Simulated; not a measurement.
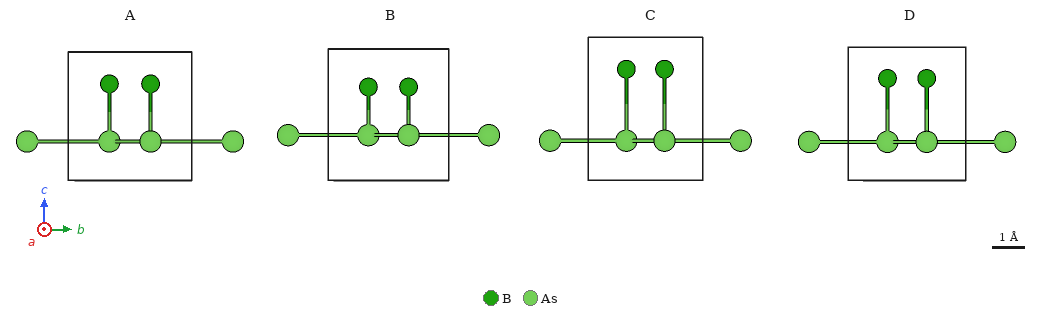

4 geometries from one relaxation of crystalline BAs (a generated structure, set up in P6mm) (coarse preliminary run), in shuffled order. The picture is a ball-and-stick view of the cell of the calculation, seen along the a axis.

Method: DFT PBE, scalar-relativistic, plane waves, PAW. Settings: plane-wave cutoff 420 eV; k-point mesh 6 × 6 × 4; occupations gaussian; smearing width 0.1 eV; no spin polarisation; cell and atoms relaxed; force threshold 0.04 eV/Å; at most 70 steps.

Order the frames from highest to lowest energy.

B, A, D, C. They are steps 0, 2, 3, 8, at +2074 meV per atom, +467 meV per atom, +131 meV per atom relative to the last. Over 7 accepted moves (8 points after the start) the energy falls by 2074 meV per atom. The largest force component goes from 20 to 0.0002 eV/Å. Pressure: 48.43 GPa at the start and −0.06 GPa at the end. The SCF was repeated once at an unchanged geometry on a basis and grid sized afresh for the cell, which shifted the energy by 0.4 meV per atom at most. The largest moves relative to the cell, 0.30 Å, are those of B and As atoms. By element the largest moves are B 0.30 Å, As 0.30 Å. Cell: a = b 4.376 → 4.153 Å (−5.1 %), c 4.133 → 4.499 Å (+8.8 %). Volume −2.0 %. Near-neighbour distances that change, for instance: As–B 1.515 → 2.249 Å, As–B 2.618 → 2.249 Å, As–As 2.527 → 2.398 Å. The space group (tolerance 0.01 Å) goes from P6mm (No. 183) to P6/mmm (No. 191).

Limits of the set-up: the k-point mesh may be coarse for a cell with partly filled bands.

The PBE cell relaxation behind this (4 atoms in its input) took 1.9 min on one thread of Intel Xeon at 2.5 GHz (Skylake/Cascade Lake), with a peak memory of 0.38 GiB. Launch command: `dft run input.yaml --threads 1 --pin off --max-ram 2560MiB --backend cpu --events-out ev --progress --plain --runs-dir out`. The host was shared, and the program was a development build.
